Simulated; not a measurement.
```yaml
crystal:
  lattice:
    - [2.32032, 0.00000, -2.32032]
    - [-2.32032, 2.32032, 0.00000]
    - [4.22535, 4.22535, 4.22535]
  atoms:
    - { symbol: Si, position: [0.00000, 0.00000, 0.00000] }
    - { symbol: Si, position: [0.66667, 0.33333, 0.33333] }
    - { symbol: Si, position: [0.33333, 0.66667, 0.66667] }
    - { symbol: O, position: [0.00000, 0.00000, 0.24945] }
    - { symbol: O, position: [0.66667, 0.33333, 0.58279] }
    - { symbol: O, position: [0.33333, 0.66667, 0.91612] }
    - { symbol: O, position: [0.66667, 0.33333, 0.08388] }
    - { symbol: O, position: [0.33333, 0.66667, 0.41721] }
    - { symbol: O, position: [0.00000, 0.00000, 0.75055] }
```

Space group R-3m; started from the fluorite prototype, which need not be the ambient phase; changed on purpose from its base cell (epitaxial 111 strain +2.5%); computed pressure about 4 GPa in this cell.

Theory: DFT, HSE06, plane waves, PAW.

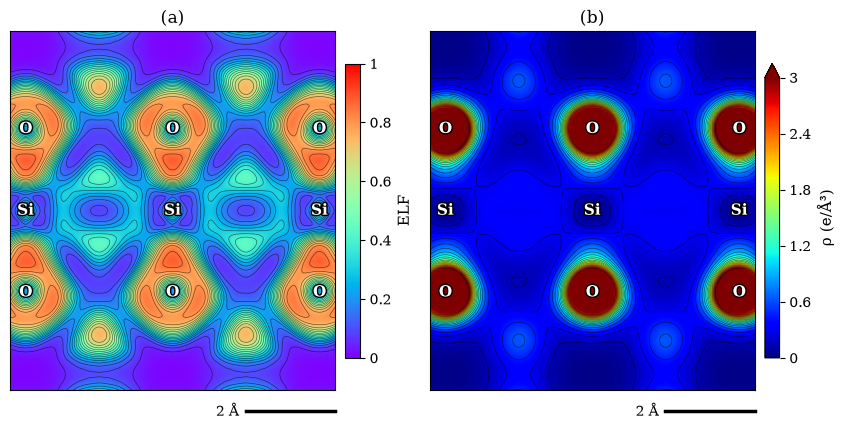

SiO$_{2}$. (a) electron localisation function; (b) valence pseudo-density on the (100) plane of the conventional cell.

Core electrons are frozen (PAW), and the valence fields are smoothed inside the atomic spheres.

Q: Read the bonding off the picture.

A: The section cuts through Si and O sites.
Atoms just off the plane (Si, 0.9 Å away and O, 0.9 Å away) can leave unmarked features too.
Si–O (1.83 Å): the density is about 0.88 e/Å³ at the midpoint; the ELF peaks at about 0.90 between the atoms.
Between the atoms the lowest density in this plane is 0.03 e/Å³.

The HSE06 single point behind this (3 atoms in its input) took 24 s of wall time on 4 threads (processor not recorded). Command: `dft run input.yaml --threads 4 --pin off --max-ram 3686MiB --backend cpu --events-out ev --progress --plain --runs-dir out`. The program was a development build.
